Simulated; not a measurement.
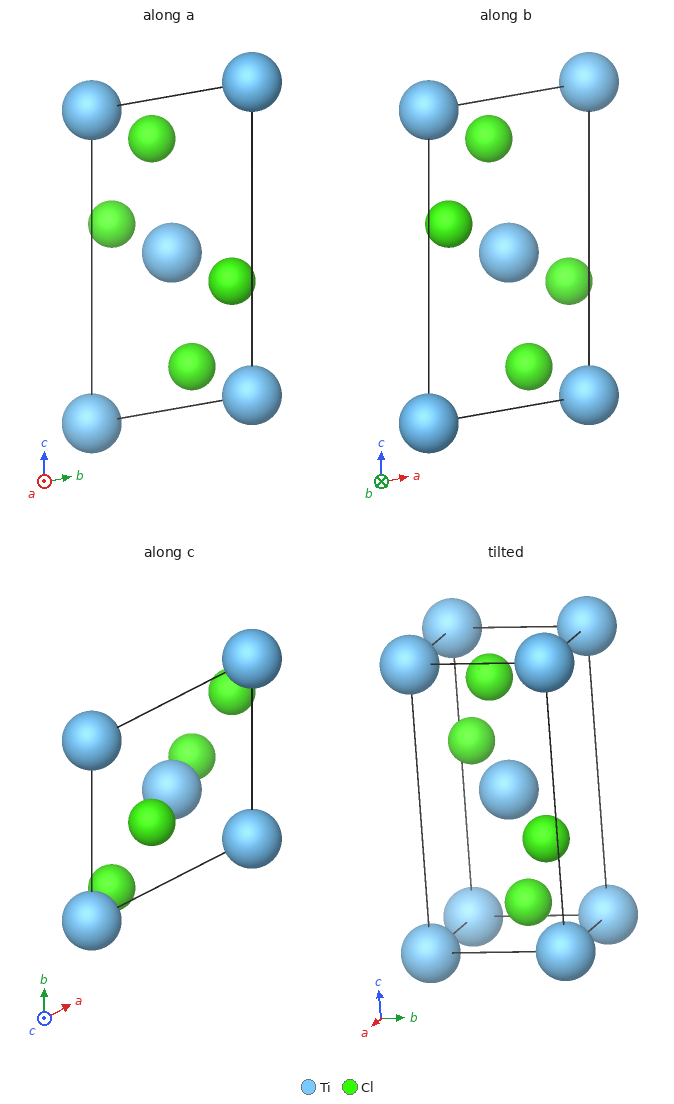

A spheres-only rendering, viewed along the a axis, along the b axis, along the c axis and slightly off an axis. The unit cell is drawn as a box.

Lattice parameters: a = 4.4266 Å, b = 4.4266 Å, c = 7.7044 Å, α = 73.305°, β = 73.305°, γ = 60.000°.

Q: Set out the cell and atoms as a CIF in P1 with every atom of the cell.

A:
```cif
data_structure
_symmetry_space_group_name_H-M 'P 1'
_symmetry_Int_Tables_number 1
_cell_length_a 4.4266
_cell_length_b 4.4266
_cell_length_c 7.7044
_cell_angle_alpha 73.305
_cell_angle_beta 73.305
_cell_angle_gamma 60.000
_cell_volume 123.34
loop_
_atom_site_label
_atom_site_type_symbol
_atom_site_fract_x
_atom_site_fract_y
_atom_site_fract_z
_atom_site_occupancy
Ti1 Ti 0.0000 0.0000 0.0000 1
Cl1 Cl 0.6250 0.6250 0.1249 1
Cl2 Cl 0.8750 0.8750 0.3751 1
Ti2 Ti 0.5000 0.5000 0.5000 1
Cl3 Cl 0.1250 0.1250 0.6249 1
Cl4 Cl 0.3750 0.3750 0.8751 1
```

Origin of the cell: a structure type filled with these elements by a generator (whether the compound takes this form wasn't checked). It is drawn as it came out of a relaxation with the program, DFT r2SCAN, scalar-relativistic, plane waves, PAW.

The r2SCAN cell relaxation behind this (6 atoms in its input) took 6.6 min of wall time on one thread of Intel Xeon at 2.5 GHz (Skylake/Cascade Lake), with a peak memory of 1 GiB. Command: `dft run input.yaml --threads 1 --pin off --max-ram 2560MiB --backend cpu --events-out ev --progress --plain --runs-dir out`. The host was shared, so the time is rough. The program was a development build.
